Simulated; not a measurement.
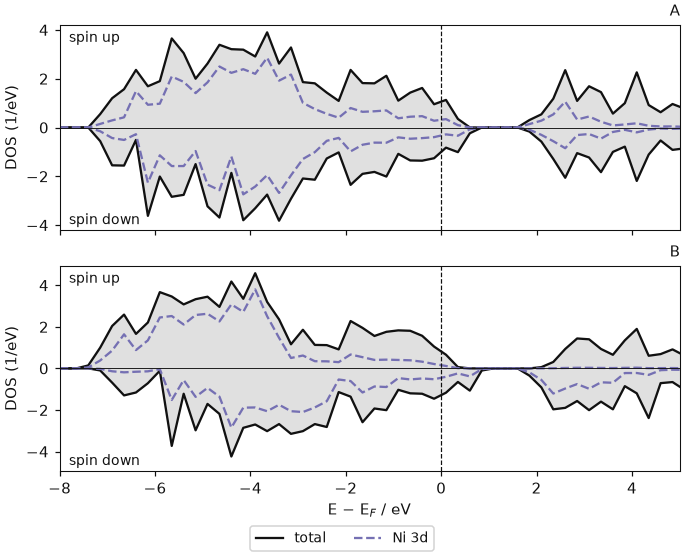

Spin-resolved densities of states of TlNi₂S₂, space group P1, 5 atoms in the cell, in two magnetic states on the same cell (spin down negative; each from its own Fermi level). Method: DFT with PBE, PAW plane waves, Ueff = 6.26 eV on Ni d; intersite V = 1.56 eV between Ni d and S p, spin-polarised, 5×5×3 k mesh, Methfessel-Paxton smearing of 0.03 eV.

Which panel is which state: ferromagnetic and ferrimagnetic?

A is ferrimagnetic (net moment 0.2 μB, local moments 2.2 μB in all, metal); B is ferromagnetic (net moment 2.6 μB, local moments 2.6 μB in all, metal). Unequal spin channels mark a net moment; equal ones mean that moments cancel or are absent.

Which of these states is lowest in energy?

The two lowest lie within 1 meV an atom, the ferromagnetic one lower, which is too close to call at this level.

The structure was built from a prototype or by substitution, so it need not be a known phase. The atoms aren't at rest in this cell (largest force 3.3 eV/Å), so the relaxed material can differ. Spin-orbit coupling is left out, which matters for Tl.

Timing: of two timed runs behind this (inputs of 5 atoms), the shorter needed 93 s of wall time and the longer 7.2 min, on one thread (processor not recorded). Launch command: `dft run input.yaml --threads 1 --pin off --max-ram 2560MiB --backend cpu --events-out ev --progress --plain --runs-dir out`. The program was a development build.
